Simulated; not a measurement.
Si, as given below.

```
CELL_PARAMETERS angstrom
4.47435 0.00000 0.00000
-2.23718 3.87490 0.00000
0.00000 0.00000 2.56223
ATOMIC_POSITIONS crystal
Si 0.00000 0.00000 0.00000
Si 0.33333 0.66667 0.50000
Si 0.66667 0.33333 0.50000
```

It is based on the end point of a relaxation with the program, DFT, PBE, plane waves (420 eV) with PAW, scalar-relativistic; the starting structure was generated, so it need not be a known form of this composition.

Q: Where will the first 3 clear peaks of its X-ray PDF lie (peak width σ = 0.10 Å), and from which pairs do they come?

A: 1. 2.57 Å: Si–Si at 2.56–2.58 Å
2. 2.87 Å: Si–Si at 2.88 Å
3. 3.64 Å: Si–Si at 3.64 Å

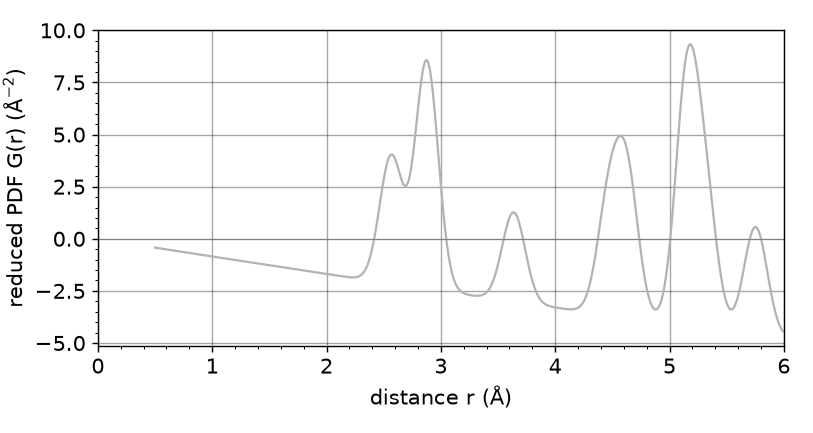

Computed X-ray G(r), with each pair weighted by the product of the atomic numbers (X-ray weights at Q = 0) and a uniform peak width σ = 0.10 Å, damped by exp(−(Q_damp r)²/2) with Q_damp = 0.060 Å⁻¹. There is no Q-range truncation.

Timing: the PBE relaxation behind this (3 atoms in its input) took 33 s of wall time on one thread of Intel Xeon Platinum 8259CL (Skylake/Cascade Lake). The host was shared, so the time is rough. The program was a development build.
